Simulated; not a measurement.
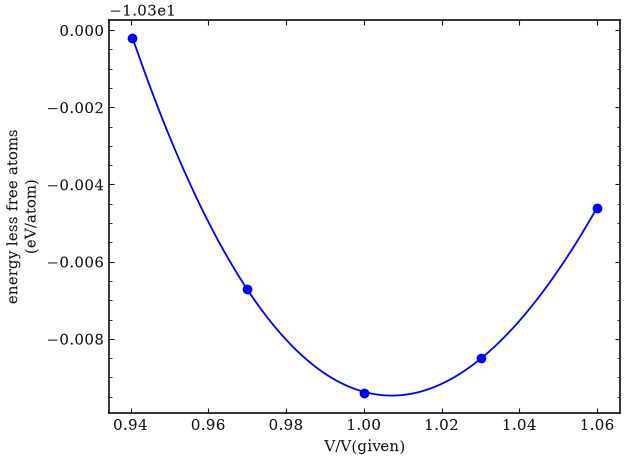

**Figure.** Energy less free atoms against V/V(given) for Eu, space group P6_3/mmc (No. 194).

V(given) is 41.91 Å³/atom.

A third-order Birch–Murnaghan fit gives V0 = 42.21 Å³/atom, B0 = 14.5 GPa and B′ = 3.5. The energy less free atoms is −10.3002 eV/atom at V/V(given) 0.941 and −10.3046 eV/atom at 1.060; the lowest computed point is at V/V(given) 1.000 (−10.3094 eV/atom).

Method: periodic Kohn-Sham DFT of a crystal at fixed atoms, scaled to the stated factor times the given cell, energy less spherical unpolarised free atoms. Level: PBE, collinear spin. The state reached is ferromagnetic.

method all-electron LAPW; relativity scalar; k mesh 12×12×6; occupations Fermi–Dirac; smearing width 0.05 eV; basis error target 0.25 (meV/atom); nucleus Gaussian.

Cell as given: a = 3.922 Å, b = 3.922 Å, c = 6.292 Å, α = 90.00°, β = 90.00°, γ = 120.00°; 2 atoms.

Limits of the calculation: no spin-orbit coupling on heavy atoms; open f shell, the state may not be the lowest; shape and atomic fractions are frozen while scaling, which makes layered, chain and framework solids too stiff.

Run times: 5 timed runs behind this (inputs of 2 atoms) took 91 s to 1.9 min of wall time each (median 95 s), on one thread (processor not recorded). The program was a development build.
